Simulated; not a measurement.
**A series of single points on Ta**

System: Ta (2 atoms in the cell).
Method: DFT, revPBE, plane waves (420 eV) with PAW, scalar-relativistic, no spin polarisation.

The 5 runs differ only in the geometry, by an even scaling of the cell at fixed fractional positions.

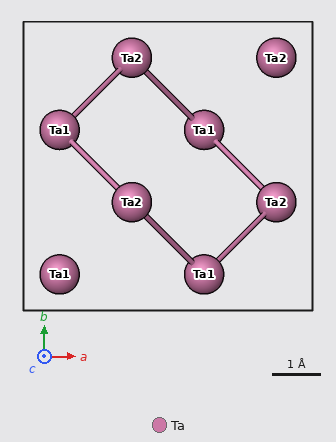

Figure 1. The structure of run 3 (ball-and-stick view of the cell 4 times as large as that of the calculation, set on its symmetry axes, along the c axis; atoms are numbered from 1 in the order of the input).

**Input of run 3**
```yaml
crystal:
  lattice:
    - [0.0, 3.0725185201, 3.0725185201]
    - [3.0725185201, 0.0, 3.0725185201]
    - [3.0725185201, 3.0725185201, 0.0]
  atoms:
    - { symbol: Ta, position: [0.125, 0.125, 0.125] }
    - { symbol: Ta, position: [0.875, 0.875, 0.875] }
hamiltonian:
  xc: revpbe
  pseudopotentials:
    kind: paw
    paw:
      Ta: "pseudopotentials/Ta.paw"
basis:
  ecutwfc: 420
  fft_grid_basis: typed
kpoints:
  mp_grid: { grid: [10, 10, 10], shift: [0, 0, 0] }
magnetization:
  spin_polarized: false
scf:
  occupations: { method: fermi_dirac, width: 0.1 }
  lower_state_search: "off"
output:
  stress: true
```

Lattice vectors (Å) and fractional positions of run 3:
```
   0.000000    3.072519    3.072519
   3.072519    0.000000    3.072519
   3.072519    3.072519    0.000000
Ta  0.125000  0.125000  0.125000
Ta  0.875000  0.875000  0.875000
```

Run 2 differs from it as follows:
```diff
-    - [0.0, 3.0725185201, 3.0725185201]
-    - [3.0725185201, 0.0, 3.0725185201]
-    - [3.0725185201, 3.0725185201, 0.0]
+    - [0.0, 3.0309929092, 3.0309929092]
+    - [3.0309929092, 0.0, 3.0309929092]
+    - [3.0309929092, 3.0309929092, 0.0]
```

**Results, with one run withheld**

| run | volume per atom (Å³) | free energy per atom, from the lowest run given (meV) | pressure (GPa) |
| --- | --- | --- | --- |
| 1 | 25.525 | 104.88 | 10.54 |
| 2 | 27.845 | ? | ? |
| 3 | 29.006 | 0.00 | 0.04 |
| 4 | 30.166 | 8.85 | −2.41 |
| 5 | 31.326 | 33.96 | −4.47 |

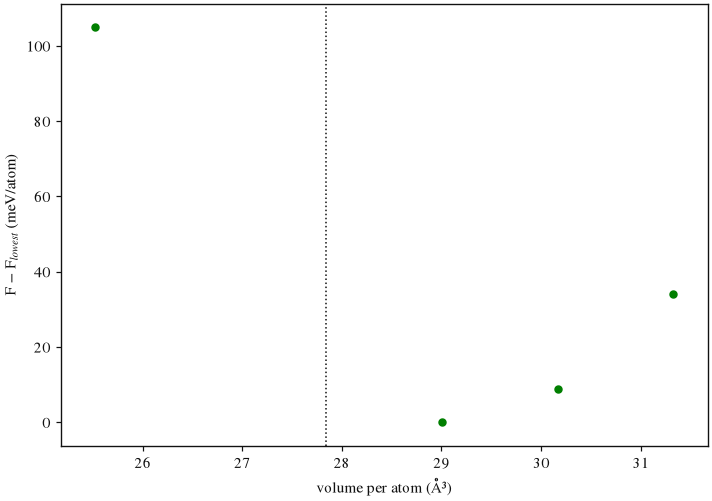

Figure 2. Free energy per atom of the runs given; the dotted line marks run 2.

Fit the runs given and predict run 2.

A quadratic polynomial in V^(−2/3) (the Birch–Murnaghan form), fitted to the 4 runs given, misses them by at most 0.21 meV per atom. With x = V^(−2/3) − 0.10628 Å⁻², it reads F = −0.015893 + 741.69 x + 1.1931e+06 x² (meV per atom). At run 2 it gives 9.78 meV per atom, and the run itself gives 10.47. The slope of the fit gives a pressure −dF/dV of 2.87 GPa there, and the run prints 2.94 GPa. The two needn't agree exactly: the fit is approximate, and the printed stress carries an error of its own. The fit has its minimum at 28.989 Å³ per atom, where V d²F/dV² gives 65.8 GPa: the bulk modulus at this level, since symmetry fixes the shape and the positions.

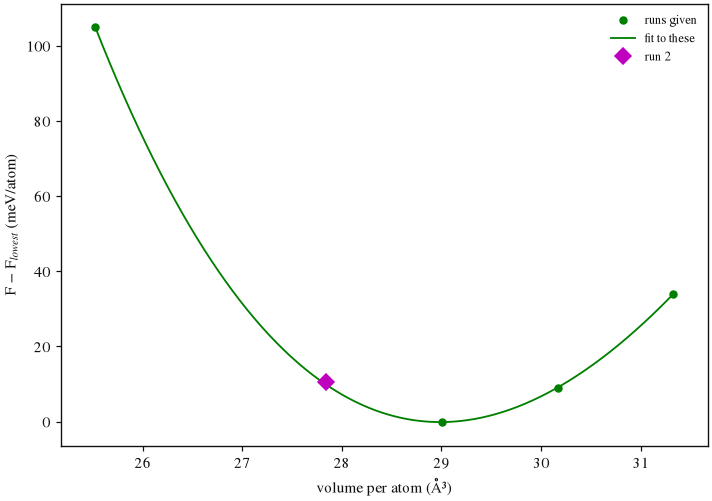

Figure 3. The fit and the withheld run.

**Output, shortened to warnings, some set-up lines, iterations and results (run 2)**
```
Basis set: ecut = 420 eV, 1067 PW (Γ)
Symmetry: 48 space group operations
k-points: 47 of 1000
Initial density: superposition of atomic densities (neutral atoms: chi_scale 0, normalization atom), corrected by the library's trained network
[...]
SCF iter   1: F=—  HF=-19876.684969 eV  |F-HF|=—  |Δ(HF+E_count)|=         —  Δρ=6.06e-3  dr2=2.02e-2  ethr=1.77e-3  ⟨swp⟩=4.9  Hψ=3912  notcnv=0
SCF iter   2: F=—  HF=-19876.683970 eV  |F-HF|=—  |Δ(HF+E_count)|=   1.00e-3  Δρ=3.47e-3  dr2=7.58e-3  ethr=7.75e-5  ⟨swp⟩=1.1  Hψ=1184  notcnv=0
SCF iter   3: F=—  HF=-19876.683883 eV  |F-HF|=—  |Δ(HF+E_count)|=   8.71e-5  Δρ=5.55e-4  dr2=2.50e-4  ethr=2.91e-5  ⟨swp⟩=2.0  Hψ=1018  notcnv=0
SCF iter   4: F=—  HF=-19876.683990 eV  |F-HF|=—  |Δ(HF+E_count)|=   1.07e-4  Δρ=1.85e-4  dr2=1.81e-5  ethr=9.60e-7  ⟨swp⟩=2.0  Hψ=1011  notcnv=0
SCF iter   5: F=—  HF=-19876.684009 eV  |F-HF|=—  |Δ(HF+E_count)|=   1.95e-5  Δρ=2.78e-5  dr2=2.98e-7  ethr=6.96e-8  ⟨swp⟩=2.0  Hψ=1040  notcnv=0
SCF iter   6: F=-19876.684009 eV  HF=-19876.684009 eV  |F-HF|=7.71e-9  |Δ(HF+E_count)|=   4.64e-7  Δρ=3.33e-6  dr2=3.28e-9  ethr=3.85e-10  ⟨swp⟩=4.7  Hψ=2607  notcnv=0
SCF 1 converged in 6 iterations: F = -19876.684009 eV  dr2 = 3.28e-9
SCF converged after 6 iterations
Free energy (F): -19876.684009 eV
Harris-Foulkes:  -19876.684009 eV  (|F-HF|=7.71e-9)
Internal energy: -19876.554636 eV  (E = F + TS)
E sigma→0 (E₀):  -19876.619323 eV
Entropy (-TS):   -0.129374 eV (-64.687 meV/atom)
Fermi energy:    10.715822 eV
--- Per-component energies (eV) ---
  E_band       = -408.064635
  E_kinetic    = 727.371186
  E_local      = -1919.892202  (includes V_loc(G=0)·N_el)
  E_nonlocal   = 33.580423
  E_hartree    = 687.999698
  E_xc         = -432.464884
  E_vxc        = -401.417704  (∫ρ·V_xc dr)
  E_paw        = -16810.619763  (= ΣΔE_a)
  E_vpaw       = -223.706201  (= ΣTr[D̂ρ^β])
  E_aug_tail   = 0.000317  (compensation charges beyond the density's cutoff)
  E_ewald      = -2162.490868
  E_core_change = -0.038542  (= ΣΔE_core)
  E_smearing   = -0.129374  (= −TS)
  E_closure    = 0.000000  (closes the sum)
  Σ components = -19876.684009   (vs F -19876.684009, Δ=0.00e0)
--- Stress (GPa, compression-positive) ---
        2.941598      -0.000000       0.000000
       -0.000000       2.941598       0.000000
       -0.000000       0.000000       2.941598
  P = ⅓ Tr σ = 2.9416 GPa (29.416 kbar)
```

Notes: Spin–orbit coupling is left out, which matters for Ta.

Time and hardware: 5 timed runs behind this (revPBE equation of state; inputs of 2 atoms) took 0.88 to 1.1 s of wall time each (median 0.95 s), on 2 threads of Arm Neoverse V2. The hosts were shared, and the program was a development build.
